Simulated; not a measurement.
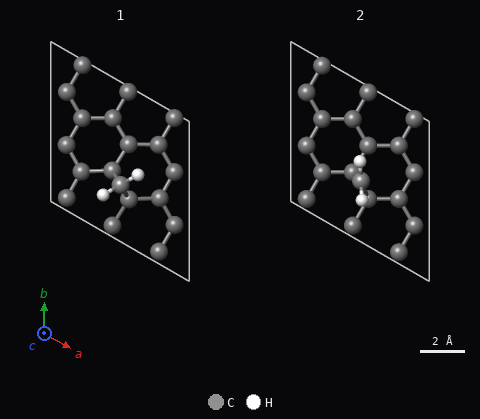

Two geometries of a slab of composition H2C19, drawn at one scale. One is the start of a relaxation, the other its converged end. The picture is a ball-and-stick view of the cell of the calculation, outlined in the plane, without the vacuum (origin shifted), seen along the c axis.

All numbers below come from DFT PBE-D3(BJ), scalar-relativistic, plane waves, PAW. Set-up: plane-wave cutoff 420 eV; k-point mesh 2 × 2 × 1; occupations gaussian; smearing width 0.02 eV; no spin polarisation; atoms relaxed in a fixed cell; force threshold 0.03 eV/Å; at most 60 steps.

Which geometry has the lower energy?

Answer. Structure 1 is the relaxed one. It is CH2 on graphene monolayer, set down by a guess. The run was meant to prepare an end point of a later path (molecule hop) calculation, from a guessed geometry; whether the relaxed structure still is that end point isn't judged here. The atom that moves furthest relative to the structure's centre is an H atom (1.05 Å at 82° to the normal (+c side)). By element the largest moves are H 1.05 Å, C 0.34 Å. The lattice vectors keep their values. Among the contacts that change: C–C 1.715 → 1.516 Å, C–C 1.424 → 1.542 Å, C–C 1.424 → 1.468 Å, C–C 1.560 → 1.516 Å. Bond angles that change, for instance: C–C–H 152.3° → 116.6°, C–C–H 93.4° → 116.6°, C–C–H 137.9° → 116.6°. The energy falls by 3.032 eV per cell of the calculation in 10 accepted moves (11 points after the start). The largest force component goes from 2.9 to 0.0044 eV/Å. 1 step only repeated the SCF at the same geometry.

Limits of the set-up: the periodic images lie only 7.4 Å apart, so the values are limited by the cell's size.

The PBE-D3(BJ) relaxation behind this (21 atoms in its input) took 41 s of wall time on one thread (processor not recorded). Launch command: `dft run input.yaml --threads 1 --pin off --max-ram 3072MiB --backend cpu --events-out ev --progress --plain --runs-dir out`. The program was a development build.
